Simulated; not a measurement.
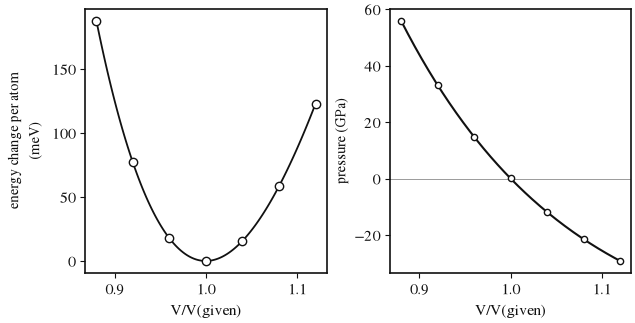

Figure. Energy change per atom and pressure against V/V(given) for Mn, space group Fm-3m (No. 225).

V(given) is 10.07 Å³/atom.

A third-order Birch–Murnaghan fit gives V0 = 10.07 Å³/atom, B0 = 331 GPa and B′ = 4.4. The energy change per atom is 188 meV at V/V(given) 0.88 and 123 meV at 1.12; the lowest computed point is at V/V(given) 1.00 (0 meV), and no other minimum shows. The pressure falls from 56.05 GPa at V/V(given) 0.88 to −29.18 GPa at 1.12, and changes sign near 1.00.

Method: plane-wave DFT, scalar-relativistic PAW made under PBE with cores redone for the functional, no dispersion; the given relaxed cell is scaled uniformly, energy at zero smearing counts from the unscaled cell, pressure at the given Fermi-Dirac smearing is positive in compression. Level: LDA, spin-polarised. The state reached is without moments.

- wave cutoff: 420 eV
- smearing width: 0.05 eV
- k mesh: 18×18×18

Cell as given: a = 2.424 Å, b = 2.424 Å, c = 2.424 Å, α = 60.00°, β = 60.00°, γ = 60.00°; 1 atom.

Caveats: search for a lower magnetic state is off.

One of the inputs:
```
crystal:
  lattice:
    - [0.0, 1.6910483914, 1.6910483914]
    - [1.6910483914, 0.0, 1.6910483914]
    - [1.6910483914, 1.6910483914, 0.0]
  atoms:
    - { symbol: Mn, position: [0.0, 0.0, 0.0], spin: 3.0 }
hamiltonian:
  xc: lda
  pseudopotentials:
    kind: paw
    paw:
      Mn: "pseudopotentials/Mn.paw"
basis:
  ecutwfc: 420
  fft_grid_basis: typed
kpoints:
  mp_grid: { grid: [18, 18, 18], shift: [0, 0, 0] }
magnetization:
  spin_polarized: true
scf:
  occupations: { method: fermi_dirac, width: 0.05 }
  lower_state_search: "off"
output:
  stress: true
```

Timing: 7 timed runs behind this took 4.1 to 6 s of wall time each (median 4.6 s), on 2 threads (processor not recorded). The program was a development build.
